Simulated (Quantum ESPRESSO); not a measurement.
# Run report: PtS₂, single-point calculation (part 2 of 2)

PtS₂ (C2/m, 3 atoms in the cell); Kohn-Sham DFT of a periodic cell, PBEsol, DFT+U, PseudoDojo 0.4 SR PBEsol stringent, spin-polarised (Quantum ESPRESSO 7.5); cutoff 1224.51 eV, 3×3×3 k-mesh, Gaussian smearing of 0.05 eV, collinear spins. The structure was built on a prototype by a generator; it need not be a known phase.

Geometry of the input (Å; fractional positions):
```
3.1165  -1.9105  0.0000
3.1165  1.9105  0.0000
-0.0031  0.0000  4.3949
Pt 0.0000  0.0000  0.0000
S  0.6879  0.6879  0.2889
S  0.3121  0.3121  0.7111
```

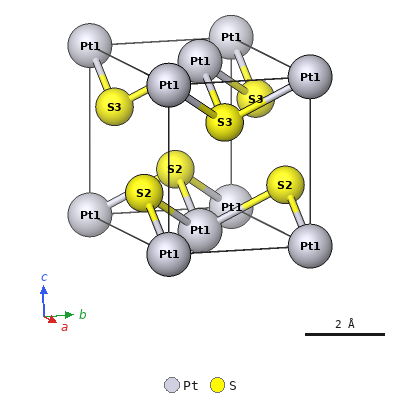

**Figure 1.** The input geometry (ball-and-stick view of the cell 2 times as large as that of the calculation, set on its symmetry axes, seen slightly off an axis; atoms are numbered from 1 in the order of the input).

What the program printed, continued:
```
     total energy              =    -304.80051123 Ry
     estimated scf accuracy    <       0.00003069 Ry

     total magnetization       =     4.00 Bohr mag/cell
     absolute magnetization    =     4.00 Bohr mag/cell

     iteration # 10     ecut=    90.00 Ry     beta= 0.30
     Davidson diagonalization with overlap
     ethr =  1.02E-07,  avg # of iterations =  1.8

     total energy              =    -304.80052127 Ry
     estimated scf accuracy    <       0.00000848 Ry

     total magnetization       =     4.00 Bohr mag/cell
     absolute magnetization    =     4.00 Bohr mag/cell

     iteration # 11     ecut=    90.00 Ry     beta= 0.30
     Davidson diagonalization with overlap
     ethr =  2.83E-08,  avg # of iterations =  2.5

     total energy              =    -304.80053270 Ry
     estimated scf accuracy    <       0.00002552 Ry

     total magnetization       =     4.00 Bohr mag/cell
     absolute magnetization    =     4.00 Bohr mag/cell

     iteration # 12     ecut=    90.00 Ry     beta= 0.30
     Davidson diagonalization with overlap
     ethr =  2.83E-08,  avg # of iterations =  1.6

     total energy              =    -304.80053741 Ry
     estimated scf accuracy    <       0.00000072 Ry

     total magnetization       =     4.00 Bohr mag/cell
     absolute magnetization    =     4.00 Bohr mag/cell

     iteration # 13     ecut=    90.00 Ry     beta= 0.30
     Davidson diagonalization with overlap
     ethr =  2.42E-09,  avg # of iterations =  2.0

     total energy              =    -304.80053800 Ry
     estimated scf accuracy    <       0.00000041 Ry

     total magnetization       =     4.00 Bohr mag/cell
     absolute magnetization    =     4.00 Bohr mag/cell

     iteration # 14     ecut=    90.00 Ry     beta= 0.30
     Davidson diagonalization with overlap
     ethr =  1.37E-09,  avg # of iterations =  1.8

     total energy              =    -304.80053810 Ry
     estimated scf accuracy    <       0.00000012 Ry

     total magnetization       =     4.00 Bohr mag/cell
     absolute magnetization    =     4.00 Bohr mag/cell

     iteration # 15     ecut=    90.00 Ry     beta= 0.30
     Davidson diagonalization with overlap
     ethr =  4.06E-10,  avg # of iterations =  1.0

     Magnetic moment per site  (integrated on atomic sphere of radius R)
     atom   1 (R=0.262)  charge= 14.5130  magn=  1.0009
     atom   2 (R=0.262)  charge=  3.7616  magn=  0.9552
     atom   3 (R=0.262)  charge=  3.7616  magn=  0.9552

     End of self-consistent calculation

     =================== HUBBARD OCCUPATIONS ===================
     ------------------------ ATOM    1 ------------------------
     Tr[ns(  1)] (up, down, total) =   4.94567  4.31168  9.25735
     Atomic magnetic moment for atom   1 =   0.63399
     SPIN  1
     eigenvalues:
       0.981  0.989  0.990  0.992  0.993
     eigenvectors (columns):
       0.093 -0.000 -0.758 -0.000  0.646
      -0.749 -0.000 -0.480  0.000 -0.457
       0.000  0.151  0.000 -0.989 -0.000
      -0.656  0.000  0.441 -0.000  0.612
      -0.000  0.989 -0.001  0.151 -0.000
     occupation matrix ns (before diag.):
       0.991 -0.000  0.000  0.002  0.000
      -0.000  0.986  0.000 -0.005  0.000
       0.000  0.000  0.992 -0.000 -0.001
       0.002 -0.005 -0.000  0.987 -0.000
       0.000  0.000 -0.001 -0.000  0.989
     SPIN  2
     eigenvalues:
       0.774  0.794  0.892  0.917  0.935
     eigenvectors (columns):
      -0.000  0.086 -0.458 -0.001  0.885
      -0.000  0.784 -0.516 -0.001 -0.344
       0.759  0.000 -0.002  0.652  0.000
       0.000  0.614  0.723  0.002  0.315
      -0.652  0.000 -0.002  0.759  0.000
     occupation matrix ns (before diag.):
       0.925 -0.020 -0.000  0.007 -0.000
      -0.020  0.837 -0.000 -0.052 -0.000
      -0.000 -0.000  0.835  0.000  0.070
       0.007 -0.052  0.000  0.859  0.000
      -0.000 -0.000  0.070  0.000  0.856

     Number of occupied Hubbard levels =    9.2574

 ------ SPIN UP ------------

          k = 0.0000 0.0000 0.0000 (  5103 PWs)   bands (ev):

   -86.5982 -40.9706 -40.7965 -40.7165  -4.2629  -0.5310   3.4051   4.0838
     4.1200   6.9136   6.9215   8.9615   9.6664  10.4579  11.0873  11.4033
    12.1598  15.0733  16.1037  17.8515  20.1888  22.7200  23.3580  23.5148
    24.2648

          k = 0.0000 0.0000 0.2773 (  5091 PWs)   bands (ev):

   -86.5991 -40.9706 -40.7965 -40.7169  -3.6390  -1.9679   4.1163   4.3014
     5.1097   6.7675   6.8738   8.6817   8.8927   9.3025   9.8739  12.9596
    13.1887  16.3731  17.8855  18.1178  19.2301  21.1099  21.1559  21.7089
    23.4008

          k = 0.1955 0.3189 0.0001 (  5099 PWs)   bands (ev):

   -86.5984 -40.9758 -40.8023 -40.7159  -3.3449  -1.7972   4.5617   4.5977
     4.8496   6.4750   6.8485   7.4942   8.4251   8.7045   9.3151  12.2108
    13.4137  17.3536  17.9857  19.0735  19.7622  20.5356  21.6617  22.4849
    24.7204

          k = 0.1955 0.3189 0.2774 (  5089 PWs)   bands (ev):

   -86.5984 -40.9758 -40.8023 -40.7163  -3.3708  -1.6163   3.3565   4.3062
     4.6492   6.6017   7.1682   7.8182   9.3732   9.8183  10.8799  11.1353
    11.8280  15.8458  16.6953  19.8457  20.9305  22.2893  23.1353  23.7850
    24.5343

          k = 0.1955 0.3189-0.2771 (  5092 PWs)   bands (ev):

   -86.5984 -40.9758 -40.8023 -40.7164  -2.8137  -2.4574   4.1704   4.5441
     4.7817   6.5732   6.9294   7.7273   8.5962   8.9224   9.2970  12.8073
    13.2933  16.7346  17.6137  19.6187  20.3669  20.4484  21.9530  22.8540
    23.7825

          k = 0.1955-0.3189 0.0001 (  5099 PWs)   bands (ev):

   -86.5984 -40.9758 -40.8023 -40.7159  -3.3449  -1.7972   4.5617   4.5979
     4.8496   6.4749   6.8483   7.4944   8.4250   8.7046   9.3150  12.2107
    13.4138  17.3536  17.9858  19.0735  19.7622  20.5356  21.6617  22.4848
    24.7199

          k = 0.1955-0.3189 0.2774 (  5089 PWs)   bands (ev):

   -86.5984 -40.9758 -40.8023 -40.7163  -3.3708  -1.6163   3.3567   4.3063
     4.6491   6.6015   7.1681   7.8185   9.3731   9.8181  10.8799  11.1354
    11.8279  15.8458  16.6954  19.8457  20.9304  22.2892  23.1354  23.7851
    24.5347

          k = 0.1955-0.3189-0.2771 (  5092 PWs)   bands (ev):

   -86.5984 -40.9758 -40.8023 -40.7164  -2.8138  -2.4574   4.1705   4.5442
     4.7817   6.5729   6.9294   7.7275   8.5961   8.9222   9.2971  12.8074
    13.2932  16.7346  17.6138  19.6186  20.3669  20.4484  21.9530  22.8540
    23.7825

          k = 0.3910-0.0000 0.0003 (  5054 PWs)   bands (ev):

   -86.5980 -40.9813 -40.8000 -40.7161  -3.1589  -1.8952   4.3757   5.1827
     5.2181   6.0833   6.2969   7.4441   8.5040   8.6257   9.2989  12.9449
    13.0668  16.7628  17.7111  18.6689  18.8973  20.6554  21.8365  22.2805
    24.9657

          k = 0.3910-0.0000 0.2775 (  5090 PWs)   bands (ev):

   -86.5978 -40.9814 -40.8000 -40.7165  -3.2356  -1.8648   4.1241   5.0855
     5.3515   6.1620   6.5520   7.5311   7.7953   9.0922   9.4897  12.1464
    13.0798  17.0446  18.0709  19.8113  20.1351  21.0712  21.5466  22.1327
    24.3283

          k = 0.3910-0.0000-0.2770 (  5089 PWs)   bands (ev):

   -86.5978 -40.9813 -40.8000 -40.7166  -3.2424  -1.7512   3.9674   4.3485
     4.7749   6.5851   6.6041   7.9422   9.1732   9.6905  10.5666  10.9688
    11.5045  15.7830  17.2815  19.9653  20.6323  22.7674  22.8762  23.6616
    24.0582

          k =-0.0000-0.6378-0.0000 (  5093 PWs)   bands (ev):

   -86.5977 -40.9822 -40.8051 -40.7157  -2.4484  -2.4432   4.1218   4.6493
     4.9199   6.2649   6.2852   7.2221   9.0740   9.9041  10.0919  11.2234
    11.4573  15.5225  18.9165  19.3171  19.8546  22.1892  23.0404  24.2742
    25.1852

          k =-0.0000-0.6378 0.2773 (  5094 PWs)   bands (ev):

   -86.5973 -40.9821 -40.8051 -40.7161  -2.7104  -2.2159   4.2088   4.3780
     5.2099   6.3132   6.7688   7.2965   7.8241   8.8471   8.9952  12.6823
    13.4095  17.3549  18.5766  19.5046  19.8245  21.7993  22.1257  22.3364
    24.2068

          k =-0.0000-0.6378-0.2773 (  5094 PWs)   bands (ev):

   -86.5973 -40.9821 -40.8051 -40.7161  -2.7104  -2.2159   4.2089   4.3779
     5.2099   6.3134   6.7686   7.2966   7.8242   8.8473   8.9950  12.6823
    13.4095  17.3549  18.5766  19.5045  19.8246  21.7993  22.1256  22.3363
    24.2067

 ------ SPIN DOWN ----------

          k = 0.0000 0.0000 0.0000 (  5103 PWs)   bands (ev):

   -85.9732 -40.2184 -40.0493 -40.0039  -2.9933   0.9706   4.5209   5.5798
     5.6557   7.9685   8.0905   9.8928  10.9041  11.8264  12.5179  12.9404
    13.5275  15.8169  17.0549  18.6148  21.0623  23.8821  24.1354  24.4827
    25.3243

          k = 0.0000 0.0000 0.2773 (  5091 PWs)   bands (ev):

   -85.9740 -40.2184 -40.0493 -40.0043  -2.3399  -0.5935   5.6824   5.8150
     6.2445   7.8966   7.9249   9.8010  10.2822  10.5847  11.1765  14.4148
    14.5955  17.0530  18.8950  18.9614  20.0831  22.0436  22.0708  22.3919
    24.1616

          k = 0.1955 0.3189 0.0001 (  5099 PWs)   bands (ev):

   -85.9733 -40.2232 -40.0551 -40.0036  -1.9626  -0.1919   5.6944   5.7603
     6.3010   7.8206   7.9345   8.5872   9.5588   9.9364  10.4491  13.6327
    14.8622  18.2852  18.8945  20.0057  20.6869  21.3464  22.6081  23.4553
    25.6829

          k = 0.1955 0.3189 0.2774 (  5089 PWs)   bands (ev):

   -85.9732 -40.2233 -40.0551 -40.0040  -1.8332  -0.1596   4.4620   5.7611
     6.1016   7.5818   8.1158   8.8628  10.5485  11.0558  12.2880  12.6011
    13.1976  16.8236  17.4739  20.7693  21.8522  23.1512  24.1069  24.7366
    25.6438

          k = 0.1955 0.3189-0.2771 (  5092 PWs)   bands (ev):

   -85.9733 -40.2232 -40.0551 -40.0041  -1.3280  -0.9474   5.2858   5.9014
     6.1450   7.7188   7.9123   9.0418   9.6630  10.0357  10.6320  14.2656
    14.7612  17.4802  18.5915  20.5322  21.2613  21.4000  22.9178  23.8922
    24.8035

          k = 0.1955-0.3189 0.0001 (  5099 PWs)   bands (ev):

   -85.9733 -40.2232 -40.0551 -40.0036  -1.9626  -0.1919   5.6937   5.7603
     6.3010   7.8206   7.9350   8.5871   9.5589   9.9365  10.4490  13.6326
    14.8623  18.2852  18.8946  20.0057  20.6869  21.3464  22.6081  23.4553
    25.6834

          k = 0.1955-0.3189 0.2774 (  5089 PWs)   bands (ev):

   -85.9732 -40.2233 -40.0551 -40.0040  -1.8332  -0.1596   4.4614   5.7611
     6.1015   7.5823   8.1162   8.8624  10.5486  11.0558  12.2880  12.6010
    13.1976  16.8236  17.4739  20.7693  21.8521  23.1512  24.1069  24.7367
    25.6438

          k = 0.1955-0.3189-0.2771 (  5092 PWs)   bands (ev):

   -85.9733 -40.2232 -40.0551 -40.0040  -1.3280  -0.9474   5.2854   5.9012
     6.1451   7.7192   7.9123   9.0416   9.6631  10.0359  10.6320  14.2656
    14.7611  17.4802  18.5915  20.5322  21.2613  21.4000  22.9178  23.8923
    24.8035

          k = 0.3910-0.0000 0.0003 (  5054 PWs)   bands (ev):

   -85.9730 -40.2285 -40.0528 -40.0041  -1.8087  -0.2066   5.4128   6.2335
     6.8491   7.3617   7.3800   8.5784   9.6807   9.7090  10.5839  14.4455
    14.4804  17.7133  18.5628  19.5918  19.6758  21.4495  22.7150  23.2414
    26.0631

          k = 0.3910-0.0000 0.2775 (  5090 PWs)   bands (ev):

   -85.9729 -40.2286 -40.0528 -40.0044  -1.6920  -0.3781   5.3156   6.4286
     6.6466   7.3576   7.5918   8.5914   8.9687  10.2221  10.7850  13.5621
    14.4385  17.9783  19.0258  20.8429  21.0731  21.9159  22.4617  23.1324
    25.2593

          k = 0.3910-0.0000-0.2770 (  5089 PWs)   bands (ev):

   -85.9729 -40.2285 -40.0527 -40.0046  -1.6665  -0.3162   5.1142   5.5783
     6.4277   7.5668   7.5970   8.9518  10.2673  10.9693  11.8615  12.3723
    12.9273  16.7547  18.2096  20.8319  21.5454  23.5411  23.8400  24.6269
    25.0738

          k =-0.0000-0.6378-0.0000 (  5093 PWs)   bands (ev):

   -85.9728 -40.2290 -40.0576 -40.0037  -0.8954  -0.8657   5.1379   5.8594
     6.2878   7.4314   7.5105   8.1202  10.2407  11.1558  11.3437  12.6303
    12.8262  16.4855  19.7920  20.1851  20.7419  23.0252  24.1329  25.4865
    26.1070

          k =-0.0000-0.6378 0.2773 (  5094 PWs)   bands (ev):

   -85.9725 -40.2289 -40.0575 -40.0041  -1.0881  -0.6175   5.2993   5.5694
     6.1732   7.6368   8.1795   8.3646   8.8856   9.9131  10.1726  14.2022
    14.8600  18.4335  19.4540  20.4360  20.6519  22.7713  23.1070  23.3378
    25.2078

          k =-0.0000-0.6378-0.2773 (  5094 PWs)   bands (ev):

   -85.9725 -40.2289 -40.0575 -40.0041  -1.0881  -0.6175   5.2990   5.5698
     6.1733   7.6367   8.1796   8.3644   8.8857   9.9129  10.1727  14.2022
    14.8601  18.4334  19.4540  20.4360  20.6520  22.7713  23.1070  23.3378
    25.2078

     the spin up/dw Fermi energies are    14.1704   10.0138 ev

!    total energy              =    -304.80053812 Ry
     estimated scf accuracy    <       0.00000003 Ry
     smearing contrib. (-TS)   =      -0.00014327 Ry
     internal energy E=F+TS    =    -304.80039484 Ry

     The total energy is F=E-TS. E is the sum of the following terms:
     one-electron contribution =    -119.47851540 Ry
     hartree contribution      =      73.01735813 Ry
     xc contribution           =     -59.94082467 Ry
     ewald contribution        =    -198.49038550 Ry
     Hubbard energy            =       0.09197260 Ry

     total magnetization       =     4.00 Bohr mag/cell
     absolute magnetization    =     4.00 Bohr mag/cell

     convergence has been achieved in  15 iterations

     Forces acting on atoms (cartesian axes, Ry/au):

     atom    1 type  1   force =    -0.00000006   -0.00000004   -0.00000003
     atom    2 type  2   force =    -0.02884342    0.00000064    0.00314651
     atom    3 type  2   force =     0.02884348   -0.00000061   -0.00314648

     Total force =     0.041033     Total SCF correction =     0.000133

=------------------------------------------------------------------------------=
   JOB DONE.
=------------------------------------------------------------------------------=
```

Summary:

- outcome: converged
- space group (tolerance 0.01 Å): C2/m (12)
- electrons treated: 30
- free energy: −4147.0226 eV
- net moment of the cell (fixed by the input): 4.00 μB
- integrated absolute moment: 4.00 μB
- largest force (length of the vector): 0.746 eV/Å
- hardware: 1 thread of Arm Neoverse V1, 24 GiB of memory available, shared host
- wall time: 1.9 min
- peak memory: 0.18 GiB

Points of doubt noted for this run: coarse mesh. Spin–orbit coupling is left out, which matters for Pt. The k-point mesh may be coarse for a cell of this size, so the results may not be converged.
